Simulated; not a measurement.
**AlGaAs2: density, localisation and related maps**

Input file:

```
crystal:
  lattice:
    - [1.8584259008, 1.0729626941, 6.2356433193]
    - [-1.8584259008, 1.0729626941, 6.2356433193]
    - [0.0, -2.1459253882, 6.2356433193]
  atoms:
    - { symbol: Al, position: [1.0, 0.0, 0.0] }
    - { symbol: Ga, position: [0.5, 0.5, 0.5] }
    - { symbol: As, position: [0.252254975, 0.252254975, 0.252254975] }
    - { symbol: As, position: [0.747745025, 0.747745025, 0.747745025] }
kpoints:
  mp_grid: { grid: [8, 8, 8] }
  band_path:
    path:
      - [[0.0, 0.0, 0.0], [0.5, 0.5, 0.5], [0.8135947738632, 0.1864052261368, 0.5]]
      - [[0.5, -0.1864052261368, 0.1864052261368], [0.5, 6.370305129017e-18, -6.430868779239e-17], [0.0, 0.0, 0.0], [0.3432026130684, -0.3432026130684, 7.574739977407e-18]]
      - [[0.6567973869316, -5.793838266338e-17, 0.3432026130684], [0.5, 1.274061025803e-17, 0.5], [0.0, 0.0, 0.0]]
    npoints: 10
hamiltonian:
  xc: pbe
scf:
  occupations: { method: fermi_dirac, width: 0.02 }
  n_extra_bands: 5
output:
  forces: true
  stress: true
  eigenvalues: true
  write_density: true
  write_potential: true
  elf: true
  volumetric_format: npy
```

Run with:

```sh
dft run input.yaml --threads 2 --pin off --max-ram 2211MiB --backend cpu --events-out ev --progress --plain --runs-dir out
```

Below, planes, directions and counts refer to the conventional cell (a = 3.72 Å, b = 3.72 Å, c = 18.71 Å, α = 90.00°, β = 90.00°, γ = 120.00°).

Space group R-3m; started from the ordered alloy on rocksalt lattice prototype, which need not be the ambient phase; computed pressure about 2 GPa in this cell.

These are results of an electronic-structure code, DFT, PBE, plane waves, PAW, not measurements.

In a PAW calculation such maps are meaningful between the atoms, not at the nuclei.

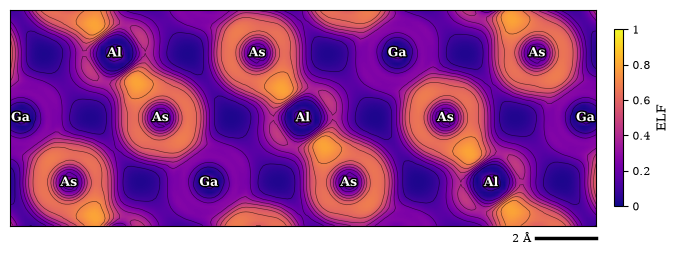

Figure 1. ELF on the (110) plane of the conventional cell.

Describe what can be read from this map.

Answer. The plane passes through Al, Ga and As nuclei. Al–As (2.63 Å): the ELF peaks at about 0.80 between the atoms. Ga–As (2.68 Å): the ELF is about 0.60 at the midpoint.

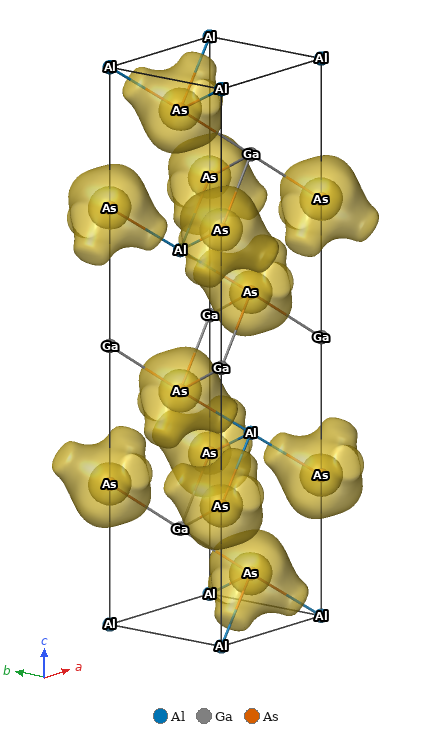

Figure 2. Isosurface of the electron localisation function at 0.55 (yellow), seen at an oblique angle. Core shells and regions of very low density are left out. Sticks mark near contacts.

Describe the localisation domains.

Answer. The ELF exceeds this value in six regions on As in which the atom's valence shell and bonds are merged, counted in one cell of 12 atoms. Any copies at cell faces, edges or corners count once.

Time and hardware: the PBE band structure behind this (4 atoms in its input) took 5.6 s of wall time on 2 threads of Arm Neoverse V2. The host was shared, and the program was a development build.
